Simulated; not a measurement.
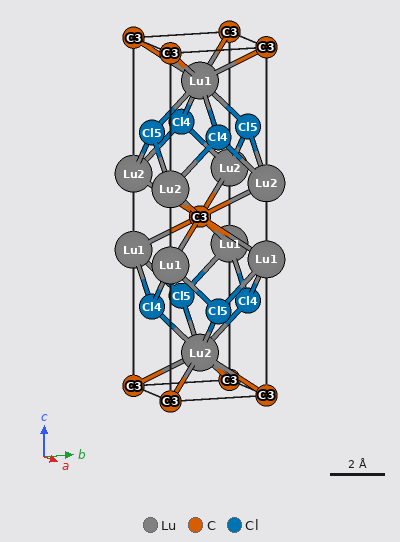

Figure 1. The structure as given in the input (ball-and-stick view of the cell 2 times as large as that of the calculation, set on its symmetry axes, seen slightly off an axis; atoms are numbered from 1 in the order of the input).

Run report: Lu$_{2}$CCl$_{2}$, single-point calculation

- system: Lu$_{2}$CCl$_{2}$ (I4/mmm, 5 atoms in the cell)
- method: DFT, r2SCAN+rVV10, plane waves, PAW, no spin polarisation

The structure was built on a prototype by a generator; it need not be a known phase. The geometry comes from this level: r2scan-rvv10. Figures and captions count atoms from 1; the log counts them from 0 in places.

Input file:
```yaml
crystal:
  lattice:
    - [-1.9215106541, 1.9215106541, 6.5922093213]
    - [1.9215106541, -1.9215106541, 6.5922093213]
    - [1.9215106541, 1.9215106541, -6.5922093213]
  atoms:
    - { symbol: Lu, position: [0.3906708995, 0.3906708995, 0.0] }
    - { symbol: Lu, position: [0.6093291005, 0.6093291005, 0.0] }
    - { symbol: C, position: [0.0, 0.0, 0.0] }
    - { symbol: Cl, position: [0.25, 0.75, 0.5] }
    - { symbol: Cl, position: [0.75, 0.25, 0.5] }
kpoints:
  mp_grid: { grid: [10, 10, 10] }
  band_path:
    path:
      - [0.0, 0.0, 0.0]
      - [0.0, 0.0, 0.5]
      - [0.25, 0.25, 0.25]
      - [0.0, 0.5, 0.0]
      - [0.5, 0.5, -0.5]
      - [0.2712404456, 0.7287595544, -0.2712404456]
      - [-0.2712404456, 0.2712404456, 0.2712404456]
      - [-0.0424808913, 0.0424808913, 0.5]
      - [0.5, 0.5, -0.0424808913]
    npoints: 1
hamiltonian:
  xc: r2scan
  dispersion: rvv10
scf:
  occupations: { method: fermi_dirac, width: 0.03 }
  n_extra_bands: 5
output:
  forces: true
  stress: true
  eigenvalues: true
```

Machine: 2 threads of Intel Xeon @ 2.50GHz (Skylake/Cascade Lake), 12 GiB of memory available, shared host.

Launched with:
```bash
dft run input.yaml --threads 2 --pin off --max-ram 2211MiB --backend cpu --events-out ev --progress --plain --runs-dir out
```

What the program printed:
```
basis.fft_grid_basis auto: the FFT boxes are laid along the combinations [[1, 0, 1], [0, 1, 1], [0, 0, 1]] of the cell's own vectors, 3.843, 3.843 and 7.130 Å long. The dense box has 32×32×60 points. Along the cell's own vectors, as sized, it would have 60×60×60, 3.52 times as many. Of the 16 symmetry operations that the crystal satisfies within crystal.symmetry.tolerance (time reversal apart; of a slab, those that keep its plane) the dense box along the cell's own vectors carries 16, and the one as laid loses 12 of those. basis.fft_grid_basis: typed keeps the cell's own vectors: state it where this run's energies or levels are differenced outside the engine with another run's, or held beside a run that keeps those vectors.
scf.n_extra_bands = 5 over 34 filled bands (N_el = 68.0): the run solves 39 bands
Engine: dft, x86_64-unknown-linux-gnu
Pseudopotentials: kind: paw
Pseudopotential: Lu, paw, valence charge 25, recommended cutoff 500 eV (meta_gga), Lu.paw
Pseudopotential: C, paw, valence charge 4, recommended cutoff 500 eV (meta_gga), C.paw
Pseudopotential: Cl, paw, valence charge 7, recommended cutoff 500 eV (meta_gga), Cl.paw
Functional definition: r2SCAN+rVV10
  parameter k0 = 0.174
  parameter k1 = 0.065
  parameter a1 = 4.9479
  exchange = r2scan_x(k0 = k0, k1 = k1, a1 = a1)
  correlation = r2scan_c + rvv10(11.95, 0.0093)
Crystal: 5 atoms, lattice volume = 97.359 Å³
Basis set: ecut = 500 eV, 2437 PW (Γ), FFT grids on a1+a3, a2+a3, a3, exchange–correlation on 128×128×240 points (64 copies of the dense FFT grid, shifted against one another)
Bands: 39, of which v1, the nominal top of the filled ones, is band 34 counted from 1 (33 counted from 0)
Symmetry: 16 space group operations
Space group: I4/mmm (ITA 139), of the structure as read, at distance tolerance 4.6e-5 Å
k-points: 102 of 1000
Non-local potential: Lu, projectors of the file, l = 0: 3, l = 1: 2, l = 2: 2, l = 3: 3
Non-local potential: C, projectors of the file, l = 0: 2, l = 1: 2, l = 2: 1
Non-local potential: Cl, projectors of the file, l = 0: 2, l = 1: 2, l = 2: 2
PAW form: soft (Blöchl's): semilocal exchange-correlation on the pseudo side does not see the compensation charge
rVV10 density: all electrons in the spheres
PAW frozen core: Lu, regenerated for the run's functional (the file was generated under x = pbe(κ = 0.804, μ = 0.2195149727645171), c = pbe(β = 0.06672455060314922))
PAW frozen core: C, regenerated for the run's functional (the file was generated under x = pbe(κ = 0.804, μ = 0.2195149727645171), c = pbe(β = 0.06672455060314922))
PAW frozen core: Cl, regenerated for the run's functional (the file was generated under x = pbe(κ = 0.804, μ = 0.2195149727645171), c = pbe(β = 0.06672455060314922))
PAW one-centre angular grid: Lu, 974 points (default); XC on 160 Gauss nodes
PAW one-centre angular grid: C, 302 points (default); XC on 239 of its mesh's 2573 points in the sphere
PAW one-centre angular grid: Cl, 302 points (default); XC on 160 Gauss nodes
Initial density: superposition of atomic densities (neutral atoms: chi_scale 0, normalization atom), corrected by the library's trained network
Initial wavefunctions: pseudopotential atomic-orbital guess
Functional: x = r2scan, c = r2scan + rvv10(b = 11.95, C = 0.0093); τ floored in thin density (d = 2e-4 eV/Å³)
SCF iter   1: F=—  HF=-31900.767299 eV  |F-HF|=—  |Δ(HF+E_count)|=         —  Δρ=1.11e-2  dr2=2.74e-1  dr2_τ=5.27e-2  ethr=1.77e-3  ⟨swp⟩=6.4  Hψ=15243  notcnv=0
preconditioner: auto → Kerker (q_TF=auto, 2.570 Å⁻¹)  [metal: Δε(μ)=0.021 eV  Ē_g=13.190 eV  σ=0.030 eV  W_gap=0.17  n_scr=32 (ndim 8)  ℏωp=30.1 eV  f_vac=0.005  D(μ)=0.94/eV (n_scr^D=2)]
SCF iter   2: F=—  HF=-31900.787233 eV  |F-HF|=—  |Δ(HF+E_count)|=   1.99e-2  Δρ=6.98e-3  dr2=9.16e-2  dr2_τ=5.95e-3  ethr=4.04e-4  ⟨swp⟩=2.8  Hψ=8587  notcnv=0  defer=52
SCF iter   3: F=—  HF=-31900.772150 eV  |F-HF|=—  |Δ(HF+E_count)|=   1.51e-2  Δρ=4.41e-3  dr2=4.07e-2  dr2_τ=8.71e-4  ethr=1.35e-4  ⟨swp⟩=2.4  Hψ=6525  notcnv=0  defer=52
SCF iter   4: F=—  HF=-31900.768573 eV  |F-HF|=—  |Δ(HF+E_count)|=   3.58e-3  Δρ=2.52e-3  dr2=2.24e-2  dr2_τ=2.83e-4  ethr=5.99e-5  ⟨swp⟩=2.1  Hψ=5181  notcnv=0  defer=42
SCF iter   5: F=—  HF=-31900.766118 eV  |F-HF|=—  |Δ(HF+E_count)|=   2.46e-3  Δρ=7.57e-4  dr2=2.91e-3  dr2_τ=2.11e-5  ethr=3.29e-5  ⟨swp⟩=2.0  Hψ=5737  notcnv=0  defer=42
SCF iter   6: F=—  HF=-31900.765997 eV  |F-HF|=—  |Δ(HF+E_count)|=   1.20e-4  Δρ=3.47e-4  dr2=4.98e-4  dr2_τ=1.51e-5  ethr=4.29e-6  ⟨swp⟩=2.0  Hψ=6819  notcnv=0  defer=42
SCF iter   7: F=—  HF=-31900.765980 eV  |F-HF|=—  |Δ(HF+E_count)|=   1.69e-5  Δρ=1.19e-4  dr2=5.14e-5  dr2_τ=9.16e-7  ethr=7.32e-7  ⟨swp⟩=2.0  Hψ=6350  notcnv=0  defer=42
SCF iter   8: F=—  HF=-31900.765971 eV  |F-HF|=—  |Δ(HF+E_count)|=   8.73e-6  Δρ=5.66e-5  dr2=8.13e-6  dr2_τ=3.33e-7  ethr=7.56e-8  ⟨swp⟩=2.0  Hψ=7425  notcnv=0  defer=42
SCF iter   9: F=—  HF=-31900.765971 eV  |F-HF|=—  |Δ(HF+E_count)|=   2.69e-7  Δρ=3.24e-5  dr2=6.92e-7  dr2_τ=1.26e-7  ethr=1.20e-8  ⟨swp⟩=2.0  Hψ=6718  notcnv=0  defer=42
SCF iter  10: F=—  HF=-31900.765971 eV  |F-HF|=—  |Δ(HF+E_count)|=   1.72e-7  Δρ=1.69e-5  dr2=2.92e-7  dr2_τ=4.31e-8  ethr=1.02e-9  ⟨swp⟩=2.0  Hψ=7412  notcnv=0  defer=42
SCF iter  11: F=—  HF=-31900.765971 eV  |F-HF|=—  |Δ(HF+E_count)|=   2.89e-9  Δρ=7.53e-6  dr2=5.63e-8  dr2_τ=2.40e-9  ethr=1.47e-10  ⟨swp⟩=6.7  Hψ=19616  notcnv=0
SCF iter  12: F=-31900.765971 eV  HF=-31900.765971 eV  |F-HF|=1.87e-8  |Δ(HF+E_count)|=   1.42e-8  Δρ=2.47e-6  dr2=4.48e-9  dr2_τ=8.87e-10  ethr=8.28e-11  ⟨swp⟩=5.2  Hψ=17046  notcnv=0
SCF 1 converged in 12 iterations: F = -31900.765971 eV  dr2 = 4.48e-9
  greatest PAW one-centre occupation: 0.996 electrons in one spin orbital (limit 2), on the Lu atom at site 1 (counted from 0), in its partial waves of l = 0
```

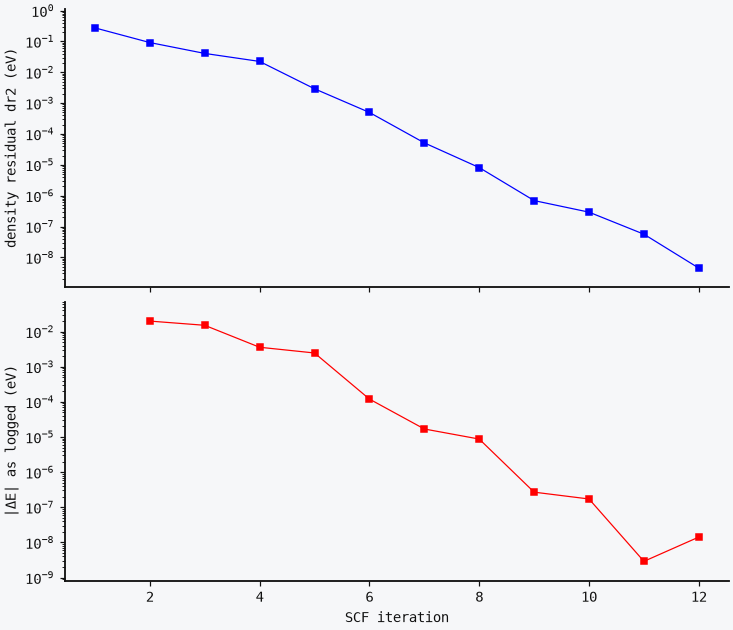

Figure 2. Convergence of the self-consistent field: density residual dr2 and size of the energy change against the SCF iteration. The residual falls at every step.

```
NSCF: frozen V_eff on 9 k-points
SCF converged after 12 iterations
Free energy (F): -31900.765971 eV
Harris-Foulkes:  -31900.765971 eV  (|F-HF|=1.87e-8)
Internal energy: -31900.762387 eV  (E = F + TS)
E sigma→0 (E₀):  -31900.764179 eV
Entropy (-TS):   -0.003584 eV (-0.717 meV/atom)
Fermi energy:    12.189573 eV
--- Per-component energies (eV) ---
  E_band       = -101.298593
  E_kinetic    = 1241.375980
  E_local      = -14952.346437  (includes V_loc(G=0)·N_el)
  E_nonlocal   = 1222.640889
  E_hartree    = 6259.583773
  E_xc         = -676.784688
  E_vxc        = -915.002217  (∫ρ·V_xc dr)
  E_paw        = -16197.877205  (= ΣΔE_a)
  E_vpaw       = 734.477291  (= ΣTr[D̂ρ^β])
  E_aug_tail   = 0.000094  (compensation charges beyond the density's cutoff)
  E_vtau       = 48.386591  (kinetic-family band-sum trace: ∫τ·v_τ [+ j·A + Jᵃ·Aᵃ] dr)
  E_ewald      = -8798.412251
  E_core_change = 1.057459  (= ΣΔE_core)
  E_smearing   = -0.003584  (= −TS)
  E_closure    = 0.000000  (closes the sum)
  Σ components = -31900.765971   (vs F -31900.765971, Δ=0.00e0)
--- Forces (eV/Å), atoms counted from 1 ---
  atom   1  Lu     0.00000000    -0.00000000     0.00227780
  atom   2  Lu     0.00000000    -0.00000000    -0.00227780
  atom   3  C      0.00000000     0.00000000     0.00000000
  atom   4  Cl     0.00000000     0.00000000     0.00000000
  atom   5  Cl     0.00000000    -0.00000000     0.00000000
  max |Σ_I F_I| component: 4.12e-18 eV/Å
--- Stress (GPa, compression-positive) ---
        0.023553       0.000000      -0.000000
        0.000000       0.023553       0.000000
        0.000000       0.000000       0.080024
  P = ⅓ Tr σ = 0.0424 GPa (0.424 kbar)
--- Band table (eV; the first three rows and the last of 102) ---
  k-point 0: bands = ["-46.8198", "-46.7718", "-17.3641", "-16.7494", "-16.7494", "-16.6855", "-16.6855", "-16.6811", "-7.7522", "-4.7548", "2.9264", "3.8769", "4.0157", "4.0157", "5.6001", "6.0195", "6.0250", "6.0250", "6.1031", "6.1299", "6.1313", "6.1314", "6.1314", "6.1395", "6.1403", "6.1403", "6.1946", "6.1946", "6.6118", "8.9856", "8.9856", "11.1407", "12.1742", "12.1742", "12.2898", "13.4924", "14.0252", "14.3238", "14.7619"]
  k-point 1: bands = ["-46.8194", "-46.7714", "-17.3563", "-16.7610", "-16.7576", "-16.6954", "-16.6932", "-16.6803", "-7.6347", "-4.9356", "3.0144", "3.8524", "4.0352", "4.4664", "5.5847", "6.0143", "6.0205", "6.0255", "6.0990", "6.1257", "6.1301", "6.1307", "6.1312", "6.1379", "6.1419", "6.1446", "6.1826", "6.2153", "6.5576", "8.1605", "9.0409", "11.2309", "11.5126", "11.7841", "12.5198", "13.8245", "14.1578", "14.5527", "14.6540"]
  k-point 2: bands = ["-46.8182", "-46.7704", "-17.3360", "-16.7906", "-16.7789", "-16.7211", "-16.7121", "-16.6789", "-7.3056", "-5.3539", "3.2297", "3.5238", "4.3853", "5.5379", "5.5409", "5.8808", "6.0186", "6.0267", "6.0796", "6.1143", "6.1284", "6.1290", "6.1292", "6.1327", "6.1453", "6.1561", "6.1625", "6.4008", "6.4304", "6.5677", "9.1946", "10.6090", "11.1369", "11.3923", "12.9236", "13.8149", "14.5656", "14.9325", "15.1312"]
  k-point 101: bands = ["-46.8193", "-46.7723", "-17.2952", "-16.7635", "-16.7563", "-16.7563", "-16.6785", "-16.6785", "-7.7088", "-4.7552", "2.3739", "4.0025", "4.0025", "4.6842", "5.6030", "6.0781", "6.0781", "6.0988", "6.0996", "6.0996", "6.1098", "6.1108", "6.1243", "6.1339", "6.1438", "6.1438", "6.1442", "6.1442", "6.6885", "9.0900", "9.0900", "9.8352", "11.5508", "12.0893", "12.0893", "12.9725", "15.2648", "15.5216", "15.5216"]
```

File bands.tsv:
```
# k_distance	band_0	band_1	band_2	band_3	band_4	band_5	band_6	band_7	band_8	band_9	band_10	band_11	band_12	band_13	band_14	band_15	band_16	band_17	band_18	band_19	band_20	band_21	band_22	band_23	band_24	band_25	band_26	band_27	band_28	band_29	band_30	band_31	band_32	band_33	band_34	band_35	band_36	band_37	band_38
# fermi_ev = 12.189573
# lock_threshold_ev = 1e-6
# [0, 0, 0] at k_distance = 0.000000
# [0, 0, 0.5] at k_distance = 1.156091
# [0.25, 0.25, 0.25] at k_distance = 1.394372
# [0, 0.5, 0] at k_distance = 2.211852
# [0.5, 0.5, -0.5] at k_distance = 3.063351
# [0.2712404456, 0.7287595544, -0.2712404456] at k_distance = 3.811376
# [-0.2712404456, 0.2712404456, 0.2712404456] at k_distance = 4.307770
# [-0.0424808913, 0.0424808913, 0.5] at k_distance = 5.055795
# [0.5, 0.5, -0.0424808913] at k_distance = 5.552189
# levels_relative_to = fermi_ev
# free_energy_ev = -31900.765971
# largest_residual_norms_ev = 1.246e-3 2.008e-3 1.476e-3 1.373e-3 1.430e-3 1.348e-3 1.401e-3 1.531e-3 2.141e-3 2.091e-3 2.666e-3 2.472e-3 1.823e-3 3.398e-3 2.384e-3 1.052e-3 2.269e-3 2.652e-3 5.198e-4 7.372e-4 7.055e-4 9.414e-4 1.200e-3 9.487e-4 1.019e-3 1.132e-3 1.948e-3 3.219e-3 1.788e-3 2.037e-3 1.788e-3 6.078e-4 1.087e-3 6.367e-4 1.285e-3 1.236e-3 2.886e-3 1.395e-3 1.912e-3
0.000000	-59.009367	-58.961372	-29.553629	-28.938993	-28.938993	-28.875115	-28.875115	-28.870696	-19.941750	-16.944349	-9.263145	-8.312666	-8.173848	-8.173848	-6.589466	-6.170040	-6.164610	-6.164610	-6.086502	-6.059661	-6.058283	-6.058205	-6.058205	-6.050076	-6.049285	-6.049285	-5.994992	-5.994992	-5.577764	-3.204004	-3.204004	-1.048827	-0.015373	-0.015373	0.100244	1.302832	1.835659	2.134243	2.572280
1.156091	-59.004756	-58.957491	-29.471180	-29.053803	-29.024138	-28.978099	-28.947648	-28.865056	-18.405118	-18.400654	-9.553965	-9.414655	-8.347262	-6.830789	-6.813790	-6.169079	-6.148881	-6.147243	-6.116920	-6.099663	-6.085458	-6.084613	-6.076436	-6.050130	-6.044651	-6.038420	-6.036647	-5.978115	-5.955109	-2.300198	-2.292710	-2.160231	-2.154957	-1.290017	0.321005	2.383556	4.009323	4.162092	4.567793
1.394372	-59.004771	-58.957488	-29.471180	-29.041833	-29.041833	-28.960015	-28.960015	-28.865059	-18.402889	-18.402889	-9.497062	-9.478943	-8.338015	-6.822250	-6.822250	-6.169056	-6.148074	-6.148074	-6.116920	-6.099664	-6.085032	-6.085032	-6.076361	-6.051682	-6.041213	-6.041213	-6.036300	-5.966129	-5.966129	-2.296469	-2.296469	-2.160189	-2.155004	-1.392846	0.766187	1.775855	4.071005	4.456828	4.456828
2.211852	-59.006932	-58.959560	-29.494949	-29.052733	-28.971523	-28.934629	-28.884969	-28.864815	-18.624129	-18.612095	-8.700969	-7.231072	-7.134907	-6.580990	-6.580364	-6.461704	-6.360952	-6.155629	-6.148740	-6.089206	-6.089184	-6.087582	-6.079064	-6.033174	-6.030149	-6.024742	-5.990644	-5.837508	-5.829175	-5.772902	-5.763819	-2.646570	-0.355639	-0.200250	1.055234	1.423442	2.021309	2.511294	3.484373
3.063351	-59.008861	-58.961885	-29.484765	-28.953090	-28.945904	-28.945904	-28.868054	-28.868054	-19.898390	-16.944768	-9.815656	-8.187033	-8.187033	-7.505349	-6.586555	-6.111434	-6.111434	-6.090746	-6.089971	-6.089971	-6.079736	-6.078774	-6.065288	-6.055625	-6.045750	-6.045750	-6.045352	-6.045352	-5.501079	-3.099572	-3.099572	-2.354413	-0.638723	-0.100316	-0.100316	0.782943	3.075273	3.332065	3.332065
3.811376	-59.006952	-58.959630	-29.490790	-29.048038	-28.976950	-28.935229	-28.886486	-28.864464	-18.797565	-18.429619	-8.732520	-7.327467	-7.024886	-6.782779	-6.665880	-6.416277	-6.241965	-6.154135	-6.144423	-6.106738	-6.086962	-6.080095	-6.067703	-6.033116	-6.030623	-6.025196	-5.962538	-5.934801	-5.913125	-5.620492	-5.597166	-2.580520	-0.512991	-0.243996	0.924046	1.822830	2.374053	2.578629	2.657285
4.307770	-59.006952	-58.959630	-29.490790	-29.048038	-28.976950	-28.935229	-28.886486	-28.864464	-18.797565	-18.429619	-8.732520	-7.327467	-7.024886	-6.782779	-6.665880	-6.416277	-6.241965	-6.154135	-6.144423	-6.106738	-6.086962	-6.080095	-6.067703	-6.033116	-6.030623	-6.025196	-5.962538	-5.934801	-5.913125	-5.620492	-5.597166	-2.580520	-0.512991	-0.243996	0.924046	1.822830	2.374053	2.578629	2.657285
5.055795	-59.004842	-58.957564	-29.471404	-29.051896	-29.022891	-28.976932	-28.946245	-28.865933	-18.435924	-18.385017	-9.531939	-9.326162	-8.365145	-6.860668	-6.808216	-6.167780	-6.150800	-6.145866	-6.116220	-6.100467	-6.085558	-6.082042	-6.076290	-6.050417	-6.044749	-6.041506	-6.035460	-5.979857	-5.951281	-2.438145	-2.281822	-2.176172	-2.143713	-1.261140	0.364909	2.364368	3.708170	4.080630	4.548168
5.552189	-59.004842	-58.957564	-29.471404	-29.051896	-29.022891	-28.976932	-28.946245	-28.865933	-18.435924	-18.385017	-9.531939	-9.326162	-8.365145	-6.860668	-6.808216	-6.167780	-6.150800	-6.145866	-6.116220	-6.100467	-6.085558	-6.082042	-6.076290	-6.050417	-6.044749	-6.041506	-6.035460	-5.979857	-5.951281	-2.438145	-2.281822	-2.176172	-2.143713	-1.261140	0.364909	2.364368	3.708170	4.080630	4.548168
```

Results in brief:

| quantity | value |
| --- | --- |
| outcome | converged |
| space group (tolerance 0.01 Å) | I4/mmm (139) |
| electrons treated | 68 |
| free energy | −31900.7660 eV |
| Fermi energy | 12.190 eV |
| band gap | none (metallic) |
| pressure | 0.04 GPa |
| largest force (length of the vector) | 0.002 eV/Å |
| wall time | 58 s (CPU time 1.9 min) |
| peak memory | 0.96 GiB |
